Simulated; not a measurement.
## Sr₂₇Ti₂₇O₈₀ (charge +2): geometry relaxation (part 1 of 3)

- system: Sr₂₇Ti₂₇O₈₀ (defect cell, 134 atoms in the cell, total charge +2)
- method: DFT, PBEsol, PAW, plane waves

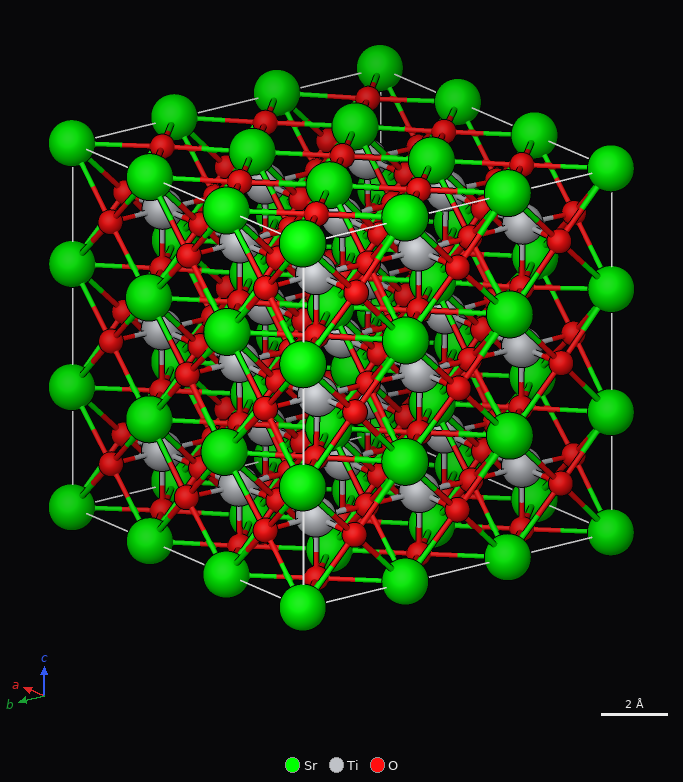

The starting structure (ball-and-stick view of the cell of the calculation, seen at an oblique angle).

Key numbers

| quantity | value |
| --- | --- |
| outcome | converged |
| electrons treated | 1072 |
| free energy | −206206.7185 eV |
| Fermi energy | 10.965 eV |
| largest force (length of the vector) at the end | 0.023 eV/Å |
| hardware | 1 × NVIDIA GB300 Max-Q, 32 threads of Arm Neoverse-V2, 180 GiB of memory available, shared host |
| wall time | 20 s (CPU time 42 s) |
| peak memory | 2.4 GiB |

Remarks

The k-point mesh may be coarse for a cell of this size, so the results may not be converged.

The input
```yaml
crystal:
  lattice:
    - [11.674231, 0.000000, 0.000000]
    - [0.000000, 11.674231, 0.000000]
    - [0.000000, 0.000000, 11.674231]
  atoms:
    - { symbol: Sr, position: [0.001431, 0.001598, 0.000590] }
    - { symbol: Sr, position: [0.001562, 0.001434, 0.330412] }
    - { symbol: Sr, position: [0.003733, 0.998596, 0.667533] }
    - { symbol: Sr, position: [0.001708, 0.335795, 0.001206] }
    - { symbol: Sr, position: [0.998221, 0.331803, 0.335103] }
    - { symbol: Sr, position: [0.998576, 0.331706, 0.668095] }
    - { symbol: Sr, position: [0.001014, 0.669295, 0.003373] }
    - { symbol: Sr, position: [0.001699, 0.668900, 0.331872] }
    - { symbol: Sr, position: [0.000468, 0.667834, 0.665542] }
    - { symbol: Sr, position: [0.334259, 0.999916, 0.999081] }
    - { symbol: Sr, position: [0.338357, 0.002866, 0.335443] }
    - { symbol: Sr, position: [0.332310, 0.998662, 0.665799] }
    - { symbol: Sr, position: [0.332911, 0.334057, 0.999168] }
    - { symbol: Sr, position: [0.330621, 0.334189, 0.332934] }
    - { symbol: Sr, position: [0.331861, 0.331482, 0.666052] }
    - { symbol: Sr, position: [0.332780, 0.666500, 0.000151] }
    - { symbol: Sr, position: [0.334259, 0.667289, 0.333809] }
    - { symbol: Sr, position: [0.333660, 0.661310, 0.664763] }
    - { symbol: Sr, position: [0.665700, 0.999881, 0.999490] }
    - { symbol: Sr, position: [0.665529, 0.001979, 0.334753] }
    - { symbol: Sr, position: [0.666625, 0.002204, 0.668797] }
    - { symbol: Sr, position: [0.664500, 0.334103, 0.001895] }
    - { symbol: Sr, position: [0.667534, 0.335340, 0.335392] }
    - { symbol: Sr, position: [0.668352, 0.331399, 0.666002] }
    - { symbol: Sr, position: [0.667632, 0.665634, 0.999452] }
    - { symbol: Sr, position: [0.664565, 0.663601, 0.334220] }
    - { symbol: Sr, position: [0.667401, 0.664253, 0.664008] }
    - { symbol: Ti, position: [0.167016, 0.166495, 0.168823] }
    - { symbol: Ti, position: [0.167479, 0.165944, 0.497449] }
    - { symbol: Ti, position: [0.167336, 0.163241, 0.835812] }
    - { symbol: Ti, position: [0.165468, 0.500117, 0.168964] }
    - { symbol: Ti, position: [0.167827, 0.497456, 0.497482] }
    - { symbol: Ti, position: [0.170403, 0.499653, 0.830956] }
    - { symbol: Ti, position: [0.169474, 0.833339, 0.169543] }
    - { symbol: Ti, position: [0.164604, 0.830471, 0.501259] }
    - { symbol: Ti, position: [0.170587, 0.831488, 0.834303] }
    - { symbol: Ti, position: [0.499386, 0.168639, 0.171526] }
    - { symbol: Ti, position: [0.499107, 0.166662, 0.498861] }
    - { symbol: Ti, position: [0.498702, 0.163805, 0.835430] }
    - { symbol: Ti, position: [0.496719, 0.501034, 0.166379] }
    - { symbol: Ti, position: [0.501585, 0.499779, 0.500950] }
    - { symbol: Ti, position: [0.498767, 0.502260, 0.833144] }
    - { symbol: Ti, position: [0.499805, 0.835902, 0.163471] }
    - { symbol: Ti, position: [0.500379, 0.833819, 0.503091] }
    - { symbol: Ti, position: [0.500219, 0.831814, 0.830992] }
    - { symbol: Ti, position: [0.834931, 0.166152, 0.171678] }
    - { symbol: Ti, position: [0.832872, 0.163068, 0.501174] }
    - { symbol: Ti, position: [0.834710, 0.168806, 0.831299] }
    - { symbol: Ti, position: [0.832324, 0.499202, 0.167747] }
    - { symbol: Ti, position: [0.832306, 0.499731, 0.500322] }
    - { symbol: Ti, position: [0.833049, 0.501743, 0.832584] }
    - { symbol: Ti, position: [0.834367, 0.834242, 0.166575] }
    - { symbol: Ti, position: [0.835495, 0.834178, 0.500339] }
    - { symbol: Ti, position: [0.833599, 0.832673, 0.831661] }
    - { symbol: O, position: [0.165004, 0.167476, 0.999171] }
    - { symbol: O, position: [0.169554, 0.167489, 0.331259] }
    - { symbol: O, position: [0.165577, 0.167671, 0.662847] }
    - { symbol: O, position: [0.168200, 0.499806, 0.998643] }
    - { symbol: O, position: [0.169211, 0.497710, 0.331275] }
    - { symbol: O, position: [0.169717, 0.498311, 0.666964] }
    - { symbol: O, position: [0.167166, 0.832509, 0.000784] }
    - { symbol: O, position: [0.168502, 0.833856, 0.332509] }
    - { symbol: O, position: [0.166587, 0.833017, 0.667066] }
    - { symbol: O, position: [0.500503, 0.168947, 0.997845] }
    - { symbol: O, position: [0.501966, 0.167457, 0.333664] }
    - { symbol: O, position: [0.499355, 0.167114, 0.666561] }
    - { symbol: O, position: [0.499148, 0.499518, 0.000315] }
    - { symbol: O, position: [0.498940, 0.497429, 0.668889] }
    - { symbol: O, position: [0.497682, 0.833856, 0.998083] }
    - { symbol: O, position: [0.500323, 0.831720, 0.332899] }
    - { symbol: O, position: [0.501900, 0.831301, 0.666883] }
    - { symbol: O, position: [0.829548, 0.169088, 0.998379] }
    - { symbol: O, position: [0.833302, 0.168359, 0.334993] }
    - { symbol: O, position: [0.834143, 0.163984, 0.663644] }
    - { symbol: O, position: [0.832937, 0.499274, 0.999738] }
    - { symbol: O, position: [0.833239, 0.500613, 0.331963] }
    - { symbol: O, position: [0.832293, 0.499198, 0.667975] }
    - { symbol: O, position: [0.834007, 0.833156, 0.002763] }
    - { symbol: O, position: [0.833797, 0.835266, 0.332493] }
    - { symbol: O, position: [0.833478, 0.834905, 0.668517] }
    - { symbol: O, position: [0.001942, 0.163497, 0.167950] }
    - { symbol: O, position: [0.000288, 0.163274, 0.499183] }
    - { symbol: O, position: [0.000742, 0.169376, 0.834895] }
    - { symbol: O, position: [0.998250, 0.501716, 0.166547] }
    - { symbol: O, position: [0.997404, 0.498246, 0.499622] }
    - { symbol: O, position: [0.999802, 0.499585, 0.831397] }
    - { symbol: O, position: [0.002281, 0.832874, 0.165374] }
    - { symbol: O, position: [0.000193, 0.832622, 0.502910] }
    - { symbol: O, position: [0.996717, 0.831512, 0.831944] }
    - { symbol: O, position: [0.333864, 0.164354, 0.166117] }
    - { symbol: O, position: [0.335219, 0.166284, 0.499688] }
    - { symbol: O, position: [0.330485, 0.168505, 0.833903] }
    - { symbol: O, position: [0.336470, 0.500944, 0.166748] }
    - { symbol: O, position: [0.337400, 0.501276, 0.502152] }
    - { symbol: O, position: [0.332553, 0.502906, 0.831904] }
    - { symbol: O, position: [0.335611, 0.830414, 0.167881] }
    - { symbol: O, position: [0.333651, 0.833775, 0.495451] }
    - { symbol: O, position: [0.332510, 0.832699, 0.833671] }
    - { symbol: O, position: [0.666453, 0.165397, 0.169012] }
    - { symbol: O, position: [0.667871, 0.165648, 0.499852] }
    - { symbol: O, position: [0.668611, 0.164821, 0.833598] }
    - { symbol: O, position: [0.667591, 0.502959, 0.166039] }
    - { symbol: O, position: [0.665906, 0.499080, 0.501239] }
    - { symbol: O, position: [0.671380, 0.504480, 0.834328] }
    - { symbol: O, position: [0.666985, 0.833104, 0.165333] }
    - { symbol: O, position: [0.668689, 0.834063, 0.500548] }
    - { symbol: O, position: [0.668040, 0.832351, 0.834599] }
    - { symbol: O, position: [0.164671, 0.000013, 0.167070] }
    - { symbol: O, position: [0.166273, 0.999155, 0.500646] }
    - { symbol: O, position: [0.165667, 0.997854, 0.831984] }
    - { symbol: O, position: [0.163112, 0.333540, 0.167399] }
    - { symbol: O, position: [0.164777, 0.336822, 0.499134] }
    - { symbol: O, position: [0.166369, 0.334780, 0.834022] }
    - { symbol: O, position: [0.166267, 0.669417, 0.167473] }
    - { symbol: O, position: [0.166219, 0.666135, 0.501309] }
    - { symbol: O, position: [0.164225, 0.667265, 0.832246] }
    - { symbol: O, position: [0.503005, 0.002310, 0.165261] }
    - { symbol: O, position: [0.500546, 0.001607, 0.503232] }
    - { symbol: O, position: [0.495461, 0.000541, 0.830730] }
    - { symbol: O, position: [0.499624, 0.332301, 0.165517] }
    - { symbol: O, position: [0.500710, 0.333866, 0.499744] }
    - { symbol: O, position: [0.499475, 0.333863, 0.834873] }
    - { symbol: O, position: [0.502743, 0.667956, 0.167168] }
    - { symbol: O, position: [0.498786, 0.667499, 0.500617] }
    - { symbol: O, position: [0.502412, 0.665962, 0.834384] }
    - { symbol: O, position: [0.832008, 0.000987, 0.165438] }
    - { symbol: O, position: [0.833945, 0.999785, 0.501864] }
    - { symbol: O, position: [0.831696, 0.003326, 0.830799] }
    - { symbol: O, position: [0.835079, 0.330959, 0.167843] }
    - { symbol: O, position: [0.834709, 0.335622, 0.500640] }
    - { symbol: O, position: [0.832184, 0.332556, 0.832635] }
    - { symbol: O, position: [0.834517, 0.667094, 0.167524] }
    - { symbol: O, position: [0.834792, 0.668365, 0.499947] }
    - { symbol: O, position: [0.830371, 0.664824, 0.830322] }
  symmetry: { detect: false }
kpoints:
  mp_grid: { grid: [1, 1, 1], shift: [0.25, 0.25, 0.25] }
hamiltonian:
  xc: pbesol
total_charge: 2
scf:
  occupations: { method: fermi_dirac, width: 0.01 }
relax:
  f_tol: 0.03
  max_steps: 80
  escape_saddle: false
  adjacent_minimum: "off"
output:
  forces: true
  eigenvalues: true
  populations: true
  charged_corrections: { epsilon: 300 }
```

Launched with:
```bash
dft run in.yaml --threads 32 --pin off --max-ram 171000MiB --runs-dir r --events-out ev --progress --plain --backend cuda --devices 0,
```

Log
```
Pseudopotentials: kind: paw
Functional definition: PBEsol
  exchange = pbesol_x
  correlation = pbesol_c
Crystal: 134 atoms, lattice volume = 1591.054 Å³
Basis set: ecut = 420 eV, 31103 PW (Γ), exchange–correlation on 160×160×160 points (8 copies of the dense FFT grid, shifted against one another)
Bands: 670, of which v1, the nominal top of the filled ones, is band 536 counted from 1 (535 counted from 0)
Symmetry: 1 space group operations
k-points: 1
Non-local potential: Sr, projectors of the file, l = 0: 3, l = 1: 2, l = 2: 2
Non-local potential: Ti, projectors of the file, l = 0: 3, l = 1: 2, l = 2: 3, l = 3: 1
Non-local potential: O, projectors of the file, l = 0: 2, l = 1: 2, l = 2: 1
PAW form: soft (Blöchl's): semilocal exchange-correlation on the pseudo side does not see the compensation charge
PAW frozen core: Sr, regenerated for the run's functional, and the local potential with it (the file was generated under x = pbe(κ = 0.804, μ = 0.2195149727645171), c = pbe(β = 0.06672455060314922))
PAW frozen core: Ti, regenerated for the run's functional, and the local potential with it (the file was generated under x = pbe(κ = 0.804, μ = 0.2195149727645171), c = pbe(β = 0.06672455060314922))
PAW frozen core: O, regenerated for the run's functional, and the local potential with it (the file was generated under x = pbe(κ = 0.804, μ = 0.2195149727645171), c = pbe(β = 0.06672455060314922))
PAW one-centre angular grid: Sr, 110 points (default); XC on 64 Gauss nodes
PAW one-centre angular grid: Ti, 590 points (default); XC on 64 Gauss nodes
PAW one-centre angular grid: O, 110 points (default); XC on 64 Gauss nodes
Initial density: superposition of atomic densities (neutral atoms scaled as one to the charged cell's electrons: chi_scale 0, normalization atom), corrected by the library's trained network
Initial wavefunctions: pseudopotential atomic-orbital guess
Functional: x = pbesol(κ = 0.804, μ = 0.12345679012345678), c = pbesol(β = 0.046)
SCF iter   1: F=—  HF=-206204.243617 eV  |F-HF|=—  |Δ(HF+E_count)|=         —  Δρ=1.61e-2  dr2=6.23e0  ethr=1.77e-3  ⟨swp⟩=7.0  Hψ=2964  notcnv=0  defer=26
preconditioner: auto → Resta (q_TF=auto, 2.555 Å⁻¹)  ε∞=5.8  [insulator: Δε(μ)=1.429 eV  Ē_g=12.014 eV  σ=0.010 eV  W_gap=1.00  n_scr=460 (ndim 8)  ℏωp=26.4 eV  f_vac=0.000  D(μ)=0.00/eV (n_scr^D=0)  ε∞_Penn≈5.8]
SCF iter   2: F=—  HF=-206203.251085 eV  |F-HF|=—  |Δ(HF+E_count)|=   9.93e-1  Δρ=6.12e-3  dr2=1.76e0  ethr=5.81e-4  ⟨swp⟩=3.0  Hψ=776  notcnv=0  defer=130
SCF iter   3: F=—  HF=-206202.883425 eV  |F-HF|=—  |Δ(HF+E_count)|=   3.68e-1  Δρ=2.12e-3  dr2=1.97e-1  ethr=1.64e-4  ⟨swp⟩=4.0  Hψ=1060  notcnv=0  defer=130
SCF iter   4: F=—  HF=-206202.838916 eV  |F-HF|=—  |Δ(HF+E_count)|=   4.45e-2  Δρ=5.44e-4  dr2=6.43e-3  ethr=1.84e-5  ⟨swp⟩=4.0  Hψ=1297  notcnv=0  defer=127
SCF iter   5: F=—  HF=-206202.838815 eV  |F-HF|=—  |Δ(HF+E_count)|=   1.01e-4  Δρ=1.21e-4  dr2=3.53e-4  ethr=6.00e-7  ⟨swp⟩=2.0  Hψ=1059  notcnv=0  defer=127
SCF iter   6: F=-206202.838785 eV  HF=-206202.838796 eV  |F-HF|=1.03e-5  |Δ(HF+E_count)|=   1.95e-5  Δρ=3.75e-5  dr2=2.21e-5  ethr=2.10e-9  ⟨swp⟩=15.0  Hψ=4706  notcnv=0
SCF 1 converged in 6 iterations: F = -206202.838785 eV  dr2 = 2.21e-5
  greatest PAW one-centre occupation: 0.999 electrons in one spin orbital (limit 2), on the Ti atom at site 50 (counted from 0), in its partial waves of l = 0
relax step   1: F+E_penalty+E_count = -206202.83878548 eV  Δ(F+E_penalty+E_count) = +0.000e0 eV  max|allowed force component| = 5.034e0 eV/Å  Δτ_max = 0.0000 Å  (6 SCF iters, dr2 threshold 2.25e-5 eV, accepted)
Initial density: handed on by an earlier stage of this run
Initial wavefunctions: those handed on with the density
iter 1 solved again at ethr=1.71e-4 eV; its pass at ethr=3.10e-3 eV (dr2=1.83e0 eV) is discarded
SCF iter   1: F=—  HF=-206206.289587 eV  |F-HF|=—  |Δ(HF+E_count)|=         —  Δρ=8.06e-3  dr2=1.89e0  ethr=1.71e-4  ⟨swp⟩=1.0  Hψ=2161  notcnv=0  defer=125
preconditioner: auto → Resta (q_TF=auto, 2.555 Å⁻¹)  ε∞=5.7  [insulator: Δε(μ)=2.233 eV  Ē_g=12.184 eV  σ=0.010 eV  W_gap=1.00  n_scr=460 (ndim 8)  ℏωp=26.4 eV  f_vac=0.003  D(μ)=0.00/eV (n_scr^D=0)  ε∞_Penn≈5.7]
SCF iter   2: F=—  HF=-206205.929918 eV  |F-HF|=—  |Δ(HF+E_count)|=   3.60e-1  Δρ=3.91e-3  dr2=5.74e-1  ethr=1.71e-4  ⟨swp⟩=2.0  Hψ=873  notcnv=0  defer=125
SCF iter   3: F=—  HF=-206205.776873 eV  |F-HF|=—  |Δ(HF+E_count)|=   1.53e-1  Δρ=8.06e-4  dr2=2.26e-2  ethr=5.36e-5  ⟨swp⟩=7.0  Hψ=1865  notcnv=0  defer=124
SCF iter   4: F=—  HF=-206205.773019 eV  |F-HF|=—  |Δ(HF+E_count)|=   3.85e-3  Δρ=3.52e-4  dr2=2.21e-3  ethr=2.11e-6  ⟨swp⟩=3.0  Hψ=1004  notcnv=0  defer=124
SCF iter   5: F=—  HF=-206205.772773 eV  |F-HF|=—  |Δ(HF+E_count)|=   2.46e-4  Δρ=9.11e-5  dr2=2.09e-4  ethr=2.06e-7  ⟨swp⟩=2.0  Hψ=1037  notcnv=0  defer=124
SCF iter   6: F=-206205.772766 eV  HF=-206205.772775 eV  |F-HF|=9.07e-6  |Δ(HF+E_count)|=   1.88e-6  Δρ=4.29e-5  dr2=2.45e-5  ethr=9.33e-9  ⟨swp⟩=11.0  Hψ=3481  notcnv=0
SCF 2 converged in 6 iterations: F = -206205.772766 eV  dr2 = 2.45e-5
relax step   2: F+E_penalty+E_count = -206205.77276553 eV  Δ(F+E_penalty+E_count) = -2.934e0 eV  max|allowed force component| = 2.278e0 eV/Å  Δτ_max = 0.1953 Å  (6 SCF iters, dr2 threshold 1.00e-4 eV, accepted)
iter 1 solved again at ethr=7.38e-5 eV; its pass at ethr=3.10e-3 eV (dr2=7.91e-1 eV) is discarded
SCF iter   1: F=—  HF=-206206.718050 eV  |F-HF|=—  |Δ(HF+E_count)|=         —  Δρ=6.95e-3  dr2=7.89e-1  ethr=7.38e-5  ⟨swp⟩=2.0  Hψ=2126  notcnv=0  defer=125
preconditioner: auto → Resta (q_TF=auto, 2.555 Å⁻¹)  ε∞=5.7  [insulator: Δε(μ)=2.217 eV  Ē_g=12.162 eV  σ=0.010 eV  W_gap=1.00  n_scr=460 (ndim 8)  ℏωp=26.4 eV  f_vac=0.002  D(μ)=0.00/eV (n_scr^D=0)  ε∞_Penn≈5.7]
SCF iter   2: F=—  HF=-206206.629135 eV  |F-HF|=—  |Δ(HF+E_count)|=   8.89e-2  Δρ=3.81e-3  dr2=2.80e-1  ethr=7.36e-5  ⟨swp⟩=2.0  Hψ=790  notcnv=0  defer=125
relax step   3: F+E_penalty+E_count = -206206.57982622 eV  Δ(F+E_penalty+E_count) = -8.071e-1 eV  max|allowed force component| = 5.012e-1 eV/Å  Δτ_max = 0.2000 Å  (6 SCF iters, dr2 threshold 1.00e-4 eV, accepted)
preconditioner: auto → Resta (q_TF=auto, 2.555 Å⁻¹)  ε∞=5.7  [insulator: Δε(μ)=2.228 eV  Ē_g=12.157 eV  σ=0.010 eV  W_gap=1.00  n_scr=460 (ndim 8)  ℏωp=26.4 eV  f_vac=0.002  D(μ)=0.00/eV (n_scr^D=0)  ε∞_Penn≈5.7]
relax step   4: F+E_penalty+E_count = -206206.66764957 eV  Δ(F+E_penalty+E_count) = -8.782e-2 eV  max|allowed force component| = 2.483e-1 eV/Å  Δτ_max = 0.0308 Å  (6 SCF iters, dr2 threshold 1.57e-5 eV, accepted)
preconditioner: auto → Resta (q_TF=auto, 2.555 Å⁻¹)  ε∞=5.7  [insulator: Δε(μ)=2.225 eV  Ē_g=12.156 eV  σ=0.010 eV  W_gap=1.00  n_scr=460 (ndim 8)  ℏωp=26.4 eV  f_vac=0.002  D(μ)=0.00/eV (n_scr^D=0)  ε∞_Penn≈5.7]
relax step   5: F+E_penalty+E_count = -206206.71347718 eV  Δ(F+E_penalty+E_count) = -4.583e-2 eV  max|allowed force component| = 4.365e-2 eV/Å  Δτ_max = 0.0451 Å  (6 SCF iters, dr2 threshold 3.85e-6 eV, accepted)
preconditioner: auto → Resta (q_TF=auto, 2.555 Å⁻¹)  ε∞=5.7  [insulator: Δε(μ)=2.249 eV  Ē_g=12.153 eV  σ=0.010 eV  W_gap=1.00  n_scr=460 (ndim 8)  ℏωp=26.4 eV  f_vac=0.002  D(μ)=0.00/eV (n_scr^D=0)  ε∞_Penn≈5.7]
relax step   6: F+E_penalty+E_count = -206206.71806531 eV  Δ(F+E_penalty+E_count) = -4.588e-3 eV  max|allowed force component| = 1.602e-2 eV/Å  Δτ_max = 0.0254 Å  (7 SCF iters, accepted)
```
